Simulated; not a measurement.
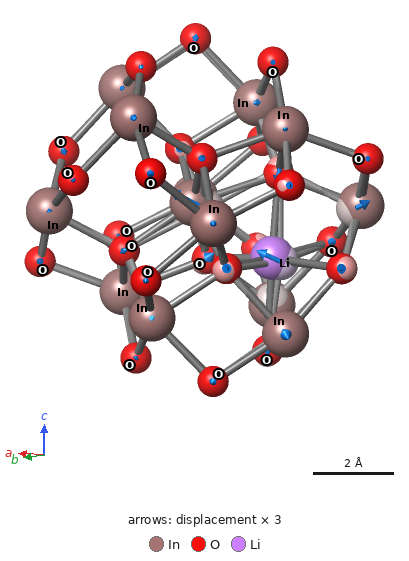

A relaxation of a defect cell of composition In$_{32}$O$_{48}$Li. The starting structure is drawn faded, the final one solid; blue arrows show the displacements, 3 times their true length.

Style: ball-and-stick. Shown: the atoms within 5.0 Å of the atom that moves most (axes of the cell of the calculation (origin shifted)), from a free direction.

Theory: DFT, PBEsol, PAW, plane waves. Settings: plane-wave cutoff 420 eV; k-point mesh 1 × 1 × 1; mesh shifted by (0.25, 0.25, 0.25); collinear spin; atoms relaxed in a fixed cell; force threshold 0.03 eV/Å; at most 80 steps.

> Atoms of which element are displaced furthest, and by how much?

Indium: up to 0.34 Å, against 0.23 Å for lithium.

> What did the optimiser do to the structure, and how much energy did it gain?

Over 6 geometry steps the energy falls by 2.196 eV per cell of the calculation. The largest force component goes from 2.2 to 0.0055 eV/Å. The atom that moves furthest is an In atom (0.34 Å roughly along [1 1 1]). Largest moves by element: In 0.34 Å, Li 0.23 Å, O 0.15 Å. The cell stays as it was. Near-neighbour distances that change, for instance: Li–O 2.380 → 2.106 Å, In–Li 2.319 → 2.579 Å, Li–O 2.334 → 2.103 Å, In–Li 2.371 → 2.580 Å. Bond angles that change, for instance: In–O–In 124.1° → 140.6°, In–O–In 125.5° → 140.6°, O–In–O 102.2° → 87.1°. The program noted that the starting moments weren't kept.

Run time: the PBEsol relaxation behind this (81 atoms in its input) took 14 s on one NVIDIA GB300 GPU, with 8 threads of Arm Neoverse V2. Command: `dft run in.yaml --threads 8 --pin off --max-ram 118750MiB --runs-dir r --events-out ev --progress --plain --backend cuda --devices 0,`. The host was shared with other jobs. The program was a development build.
